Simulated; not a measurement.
```
Mn Si
1.0
     4.47211    0.00000    0.00000
     0.00000    4.47211    0.00000
     0.00000    0.00000    4.47211
Mn Si
4 4
Cartesian
  0.6140 0.6140 0.6140
  3.8581 2.8500 1.6221
  1.6221 3.8581 2.8500
  2.8500 1.6221 3.8581
  3.7813 3.7813 3.7813
  0.6908 1.5453 2.9268
  2.9268 0.6908 1.5453
  1.5453 2.9268 0.6908
```

Space group P2₁3; a generated structure, not necessarily the stable one; changed on purpose from its base cell (volume × 0.97, shape and atoms relaxed); computed pressure about 7 GPa in this cell; spin-polarised.

All numbers below come from DFT PBE, scalar-relativistic, plane waves, PAW.

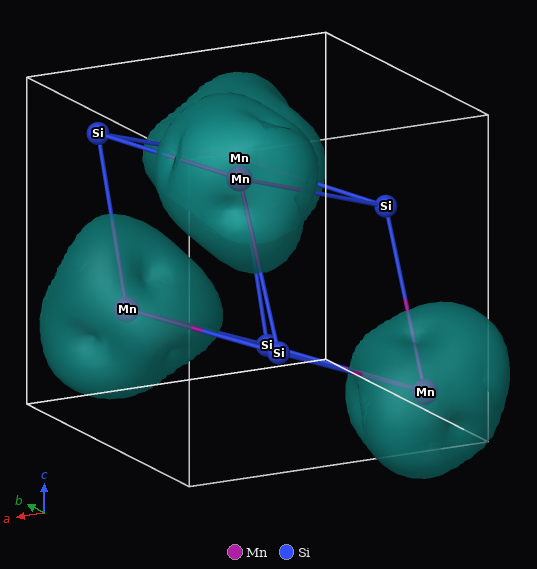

MnSi. Isosurface of the spin density at +0.02 e/Å³ (teal), seen at an oblique angle. Sticks mark near contacts.

In a PAW calculation such maps are meaningful between the atoms, not at the nuclei.

Q: Describe the spin distribution.

A: The largest spin moments sit on Mn: +0.9 μB (×4) in one cell of 8 atoms: parallel main moments (a ferromagnetic arrangement) in this solution. The cell of the calculation (8 atoms) carries 3.8 μB of net spin moment.

Timing: the PBE relaxation behind this (8 atoms in its input) took 67 s on one thread of Intel Xeon 6975P-C (Granite Rapids), with a peak memory of 0.6 GiB. The command was `dft run input.yaml --threads 1 --pin off --max-ram 2560MiB --backend cpu --events-out ev --progress --plain --runs-dir out`. The host was shared, and the program was a development build.
